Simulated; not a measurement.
System: BiSe₂.

How it was computed, with an electronic-structure code: a formula put on the sites of a structure type, uncorrected energy per atom over the elements' standard states (H N O F Cl as gases), plane-wave PAW DFT, cell and atoms relaxed at 0 K and 0 GPa, spin start parallel or as listed, metals to 4 meV/atom. Level: PBE, no spin polarisation.

wave cutoff 420 eV.

The names give the starting types; a cell can relax into another structure.

What does the calculation give for the formation energy of each starting structure type? The cases: tetragonal zirconia type; CaC2 type; MoSi2 (C11b).

The lowest is tetragonal zirconia type, at −0.047 eV/atom; the next, MoSi2 (C11b), is 0.103 eV/atom higher. In rising order: tetragonal zirconia type (−0.047), MoSi2 (C11b) (0.056), CaC2 type (0.121), in eV/atom. The volume per atom, in Å³, is 29.14 for tetragonal zirconia type, 27.89 for CaC2 type and 25.54 for MoSi2 (C11b). The final space group number is 139 in every case.

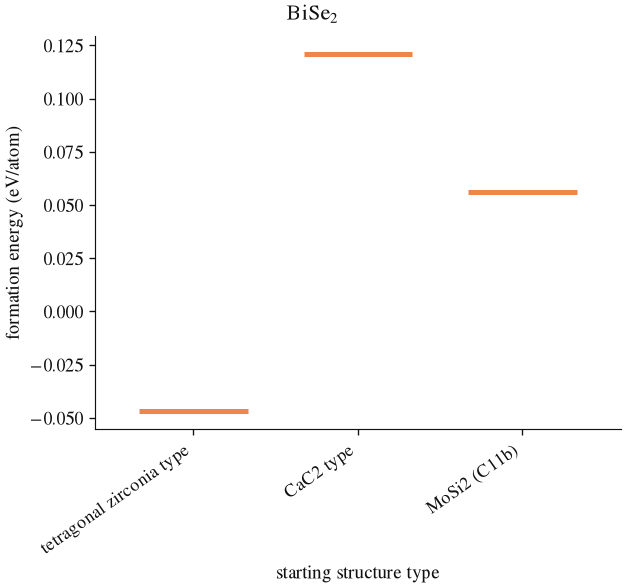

Caveats: no spin polarisation, a magnetic state may lie lower.

Time and hardware: 3 timed runs behind this (PBE cell relaxation; inputs of 3 to 6 atoms) took 4.9 to 11 min of wall time each, on one thread of Intel Xeon Platinum 8259CL (Skylake/Cascade Lake) or Intel Xeon Platinum 8375C (Ice Lake). The hosts were shared, and the program was a development build.
